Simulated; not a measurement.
# Geometry relaxation of Sn (part 1 of 2)

Sn (P6₃/mmc, 4 atoms in the cell), computed with DFT PBE, scalar-relativistic, plane waves, PAW, no spin polarisation.

The structure was built on a prototype by a generator; it need not be a known phase. Figures and captions count atoms from 1; the log counts them from 0 in places.

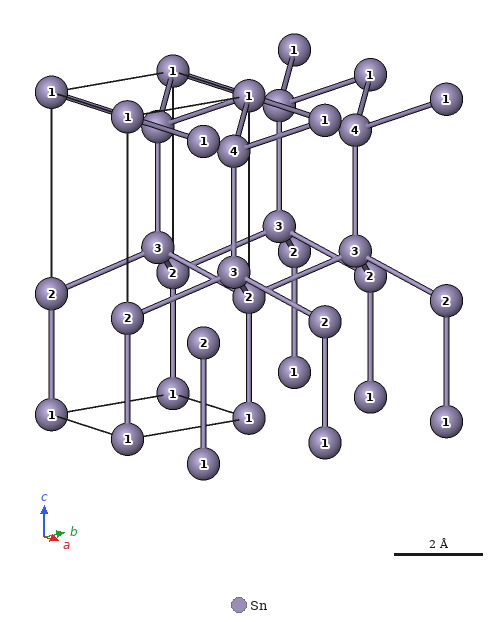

Figure 1. The starting structure (ball-and-stick view of the cell of the calculation, repeated 2 × 2 × 1, seen slightly off an axis; atoms are numbered from 1 in the order of the input). Near neighbours in the crystal (not all of them lie inside the picture): Sn has 4 Sn at 2.80 Å.

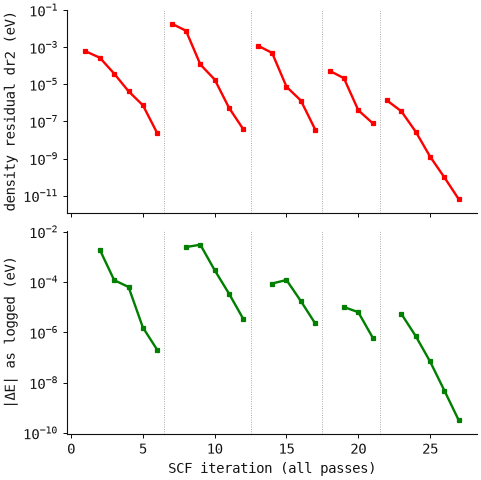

Figure 2. Convergence of the self-consistent field: density residual dr2 and size of the energy change against the SCF iteration. The dotted lines part the SCF passes of the relaxation: geometry steps, rejected trials and re-solves on a re-selected basis. The 5 passes take 4 to 6 iterations each, 27 in all.

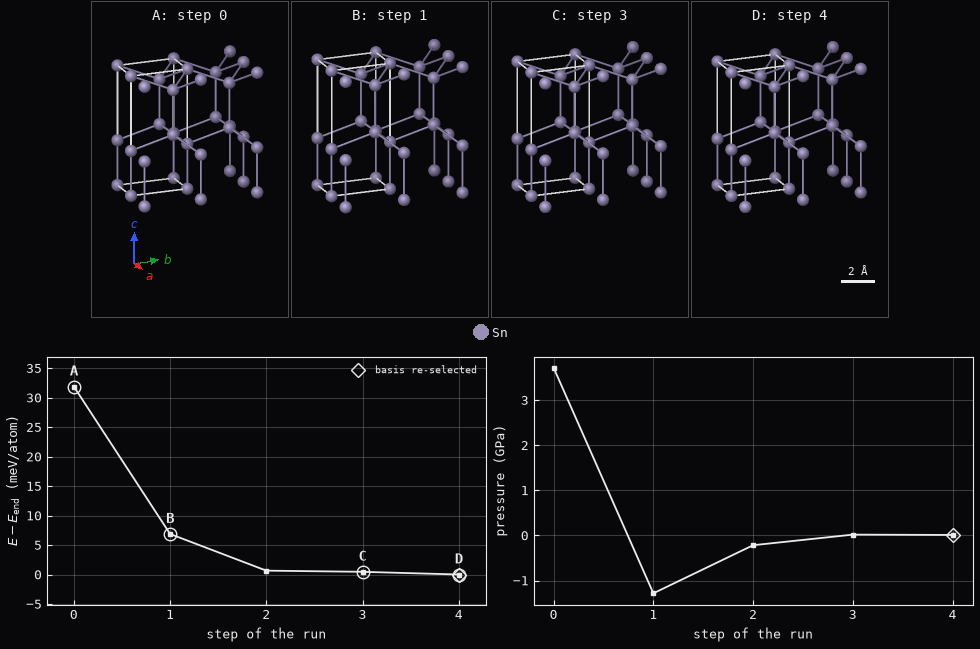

Figure 3. Frames of the relaxation (ball-and-stick view of the cell of the calculation, repeated 2 × 2 × 1, seen slightly off an axis) above the curves, on which the letters mark them (the first geometry is step 0 here and step 1 in the log).

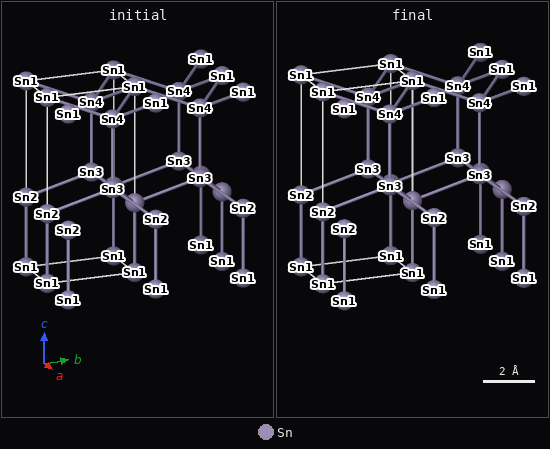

Figure 4. Before (left) and after (right) the relaxation, at one scale (ball-and-stick view of the cell of the calculation, repeated 2 × 2 × 1, seen slightly off an axis). After 3 geometry steps the energy has fallen by 31.4 meV per atom. Largest force component: 0.04 eV/Å at the start, 0.0024 eV/Å at the end. The pressure goes from 3.72 to 0.01 GPa. No atom moves by more than 0.005 Å relative to the cell. The volume changes by +8.7 %, with a = b 4.573 → 4.691 Å (+2.6 %), c 7.467 → 7.711 Å (+3.3 %). Distances before and after: Sn1–Sn2 2.800 → 2.890 Å, Sn1–Sn4 2.800 → 2.875 Å. The space group stays P6_3/mmc (No. 194). A last SCF at the same geometry on a re-selected plane-wave basis shifts the energy by −0.5 meV per atom. (Atoms are counted from 1 in the order of the input.)

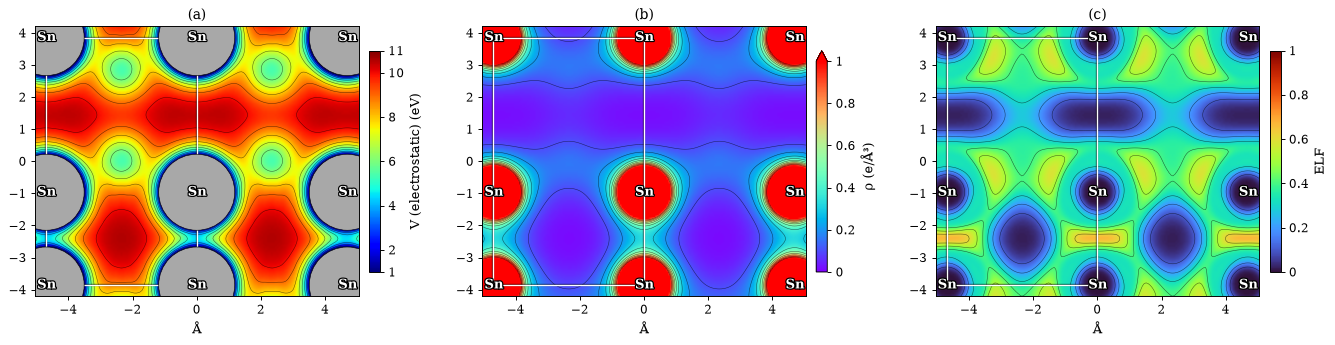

Figure 5. (a) electrostatic potential (local pseudopotential plus Hartree) felt by an electron; (b) valence electron density; (c) ELF on the (100) plane of the conventional cell. Grey discs, where drawn, cover atomic cores. Atoms in the plane: Sn. Sn–Sn (2.89 Å): ρ at the midpoint is about 0.33 e/Å³; the ELF peaks at about 0.65 between the atoms. Away from the nuclei the density in this plane falls to 0.01 e/Å³ at its lowest. Outside the cores the potential energy rises away from the atoms and is highest about 2.7 Å from the nearest atoms; outside the discs it spans about 9 eV, and its zero is arbitrary. The plotted fields are those of the smooth pseudo-waves, so they aren't physical inside the PAW spheres.

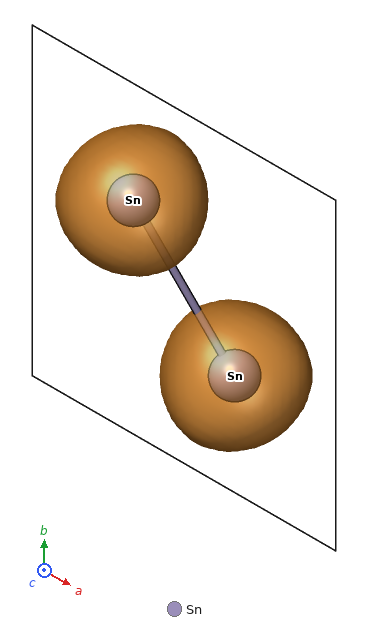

Figure 6. Isosurface of the valence pseudo-density at 0.5 e/Å³ (orange), seen along the c axis. Sticks mark near contacts. The outline is the cell set on symmetry axes. At this value the density breaks into separate islands; it holds about 75 % of the electrons treated as valence (semicore included). It is pinched off along the Sn–Sn (2.88 Å) contacts. On the grid the lowest density along these lines, outside the cores, is 0.34 e/Å³ (Sn–Sn, 2.88 Å).

The input that produced these results follows, with the program's output.

Input:
```yaml
crystal:
  lattice:
    - [4.572637, 0.0, 0.0]
    - [-2.286319, 3.96002, 0.0]
    - [0.0, 0.0, 7.467085]
  atoms:
    - { symbol: Sn, position: [0.0, 0.0, 0.0] }
    - { symbol: Sn, position: [0.0, 0.0, 0.375] }
    - { symbol: Sn, position: [0.33333333, 0.66666667, 0.5] }
    - { symbol: Sn, position: [0.33333333, 0.66666667, 0.875] }
basis:
  ecutwfc: 420
kpoints:
  mp_grid: { grid: [12, 12, 6] }
hamiltonian:
  xc: pbe
scf:
  occupations: { method: gaussian, width: 0.1 }
output:
  forces: true
  stress: true
  eigenvalues: true
  write_density: true
  write_potential: true
  elf: true
  volumetric_format: npy
relax:
  adjacent_minimum: "off"
  f_tol: 0.005
  max_steps: 80
  cell: { stress_tol: 0.05 }
```

Launch command:
```bash
dft run input.yaml --threads 1 --pin off --max-ram 2560MiB --backend cpu --events-out ev --progress --plain --runs-dir out
```

Output:
```
Engine: dft, aarch64-unknown-linux-gnu
Pseudopotentials: kind: paw
Pseudopotential: Sn, paw, valence charge 14, recommended cutoff 420 eV (normal), Sn.paw
Functional definition: PBE
  parameter kappa = 0.804
  parameter beta = 0.06672455060314922
  exchange = pbe_x(kappa = kappa, mu = beta*pi^2/3)
  correlation = pbe_c(beta = beta)
Crystal: 4 atoms, lattice volume = 135.212 Å³
Basis set: ecut = 420 eV, 2671 PW (Γ), exchange–correlation on 64×64×100 points (8 copies of the dense FFT grid, shifted against one another)
Bands: 34, of which v1, the nominal top of the filled ones, is band 28 counted from 1 (27 counted from 0)
Symmetry: 24 space group operations
Space group: P63/mmc (ITA 194), of the structure as read, at distance tolerance 5.1e-5 Å
k-points: 76 of 864
Non-local potential: Sn, projectors of the file, l = 0: 2, l = 1: 2, l = 2: 2, l = 3: 2
PAW form: soft (Blöchl's): semilocal exchange-correlation on the pseudo side does not see the compensation charge
PAW one-centre angular grid: Sn, 590 points (default); XC on 64 Gauss nodes
Initial density: superposition of atomic densities (neutral atoms: chi_scale 0, normalization atom), corrected by the library's trained network
Initial wavefunctions: pseudopotential atomic-orbital guess
Functional: x = pbe(κ = 0.804, μ = 0.2195149727645171), c = pbe(β = 0.06672455060314922)
SCF iter   1: F=—  HF=-24096.659457 eV  |F-HF|=—  |Δ(HF+E_count)|=         —  Δρ=6.22e-4  dr2=6.07e-4  ethr=1.77e-3  ⟨swp⟩=6.6  Hψ=11600  notcnv=0
preconditioner: auto → Resta (q_TF=auto, 2.356 Å⁻¹)  ε∞=2.5  [insulator: Δε(μ)=0.126 eV  Ē_g=19.505 eV  σ=0.100 eV  W_gap=0.53  n_scr=34 (ndim 8)  ℏωp=23.9 eV  f_vac=0.085  D(μ)=0.16/eV (n_scr^D=0)  ε∞_Penn≈2.5]
SCF iter   2: F=—  HF=-24096.657547 eV  |F-HF|=—  |Δ(HF+E_count)|=   1.91e-3  Δρ=3.89e-4  dr2=2.72e-4  ethr=1.08e-6  ⟨swp⟩=2.9  Hψ=5479  notcnv=0
SCF iter   3: F=—  HF=-24096.657665 eV  |F-HF|=—  |Δ(HF+E_count)|=   1.18e-4  Δρ=1.56e-4  dr2=3.77e-5  ethr=4.86e-7  ⟨swp⟩=2.0  Hψ=4615  notcnv=0
SCF iter   4: F=—  HF=-24096.657728 eV  |F-HF|=—  |Δ(HF+E_count)|=   6.33e-5  Δρ=6.30e-5  dr2=4.24e-6  ethr=6.73e-8  ⟨swp⟩=2.0  Hψ=3097  notcnv=0
SCF iter   5: F=—  HF=-24096.657730 eV  |F-HF|=—  |Δ(HF+E_count)|=   1.54e-6  Δρ=2.71e-5  dr2=7.44e-7  ethr=7.57e-9  ⟨swp⟩=2.0  Hψ=4609  notcnv=0
SCF iter   6: F=-24096.657729 eV  HF=-24096.657729 eV  |F-HF|=9.64e-9  |Δ(HF+E_count)|=   1.99e-7  Δρ=4.65e-6  dr2=2.32e-8  ethr=1.79e-10  ⟨swp⟩=11.5  Hψ=18918  notcnv=0
SCF 1 converged in 6 iterations: F = -24096.657729 eV  dr2 = 2.32e-8
  greatest PAW one-centre occupation: 0.990 electrons in one spin orbital (limit 2), on the Sn atom at site 3 (counted from 0), in its partial waves of l = 2
relax step   1: F+E_penalty+E_count = -24096.65772949 eV  Δ(F+E_penalty+E_count) = +0.000e0 eV  max|allowed force component| = 4.009e-2 eV/Å  Δτ_max = 0.0000 Å  P = +3.717 GPa  Ω = 135.212 Å³  (6 SCF iters, dr2 threshold 1.00e-7 eV, accepted)
Crystal: 4 atoms, lattice volume = 152.925 Å³
Basis set: ecut = 420 eV, 2973 PW (Γ), exchange–correlation on 64×64×100 points (8 copies of the dense FFT grid, shifted against one another)
Initial density: handed on by an earlier stage of this run
Initial wavefunctions: those handed on with the density
iter 1 solved again at ethr=3.34e-5 eV; its pass at ethr=3.10e-3 eV (dr2=1.87e-2 eV) is discarded
SCF iter   1: F=—  HF=-24096.751957 eV  |F-HF|=—  |Δ(HF+E_count)|=         —  Δρ=3.31e-3  dr2=1.88e-2  ethr=3.34e-5  ⟨swp⟩=1.2  Hψ=16334  notcnv=0
preconditioner: auto → Resta (q_TF=auto, 2.308 Å⁻¹)  ε∞=2.4  [insulator: Δε(μ)=0.115 eV  Ē_g=19.125 eV  σ=0.100 eV  W_gap=0.53  n_scr=34 (ndim 8)  ℏωp=22.5 eV  f_vac=0.141  D(μ)=0.18/eV (n_scr^D=0)  ε∞_Penn≈2.4]
SCF iter   2: F=—  HF=-24096.754404 eV  |F-HF|=—  |Δ(HF+E_count)|=   2.45e-3  Δρ=2.00e-3  dr2=7.72e-3  ethr=3.34e-5  ⟨swp⟩=1.0  Hψ=2584  notcnv=0
SCF iter   3: F=—  HF=-24096.757430 eV  |F-HF|=—  |Δ(HF+E_count)|=   3.03e-3  Δρ=2.39e-4  dr2=1.18e-4  ethr=1.38e-5  ⟨swp⟩=2.0  Hψ=3194  notcnv=0
SCF iter   4: F=—  HF=-24096.757723 eV  |F-HF|=—  |Δ(HF+E_count)|=   2.93e-4  Δρ=8.73e-5  dr2=1.81e-5  ethr=2.11e-7  ⟨swp⟩=3.0  Hψ=4891  notcnv=0
SCF iter   5: F=—  HF=-24096.757758 eV  |F-HF|=—  |Δ(HF+E_count)|=   3.41e-5  Δρ=1.47e-5  dr2=5.38e-7  ethr=3.23e-8  ⟨swp⟩=2.0  Hψ=4719  notcnv=0
SCF iter   6: F=-24096.757761 eV  HF=-24096.757761 eV  |F-HF|=1.89e-7  |Δ(HF+E_count)|=   3.32e-6  Δρ=4.00e-6  dr2=3.72e-8  ethr=7.14e-10  ⟨swp⟩=13.2  Hψ=18883  notcnv=0
SCF 2 converged in 6 iterations: F = -24096.757761 eV  dr2 = 3.72e-8
relax step   2: F+E_penalty+E_count = -24096.75776106 eV  Δ(F+E_penalty+E_count) = -1.000e-1 eV  max|allowed force component| = 1.972e-2 eV/Å  Δτ_max = 0.0003 Å  P = -1.283 GPa  Ω = 152.925 Å³  energy of the carried Pulay correction = -3.014e-3 eV  (6 SCF iters, dr2 threshold 4.00e-7 eV, accepted)
Crystal: 4 atoms, lattice volume = 147.951 Å³
Basis set: ecut = 420 eV, 2875 PW (Γ), exchange–correlation on 64×64×100 points (8 copies of the dense FFT grid, shifted against one another)
iter 1 solved again at ethr=2.32e-6 eV; its pass at ethr=3.10e-3 eV (dr2=1.30e-3 eV) is discarded
SCF iter   1: F=—  HF=-24096.782419 eV  |F-HF|=—  |Δ(HF+E_count)|=         —  Δρ=8.71e-4  dr2=1.23e-3  ethr=2.32e-6  ⟨swp⟩=3.0  Hψ=16115  notcnv=0
preconditioner: auto → Resta (q_TF=auto, 2.320 Å⁻¹)  ε∞=2.4  [insulator: Δε(μ)=0.120 eV  Ē_g=19.223 eV  σ=0.100 eV  W_gap=0.53  n_scr=34 (ndim 8)  ℏωp=22.8 eV  f_vac=0.097  D(μ)=0.17/eV (n_scr^D=0)  ε∞_Penn≈2.4]
SCF iter   2: F=—  HF=-24096.782505 eV  |F-HF|=—  |Δ(HF+E_count)|=   8.68e-5  Δρ=5.23e-4  dr2=4.92e-4  ethr=2.20e-6  ⟨swp⟩=1.0  Hψ=2584  notcnv=0
SCF iter   3: F=—  HF=-24096.782626 eV  |F-HF|=—  |Δ(HF+E_count)|=   1.20e-4  Δρ=6.33e-5  dr2=7.42e-6  ethr=8.78e-7  ⟨swp⟩=2.0  Hψ=3194  notcnv=0
SCF iter   4: F=—  HF=-24096.782643 eV  |F-HF|=—  |Δ(HF+E_count)|=   1.74e-5  Δρ=2.42e-5  dr2=1.34e-6  ethr=1.32e-8  ⟨swp⟩=2.0  Hψ=4715  notcnv=0
SCF iter   5: F=-24096.782645 eV  HF=-24096.782645 eV  |F-HF|=1.76e-7  |Δ(HF+E_count)|=   2.24e-6  Δρ=4.51e-6  dr2=3.66e-8  ethr=7.14e-10  ⟨swp⟩=12.6  Hψ=20564  notcnv=0
SCF 3 converged in 5 iterations: F = -24096.782645 eV  dr2 = 3.66e-8
```

Timing: the PBE cell relaxation behind this (4 atoms in its input) took 1.8 min on one thread of Arm Neoverse V2, with a peak memory of 0.55 GiB. The host was shared with other jobs. The program was a development build.
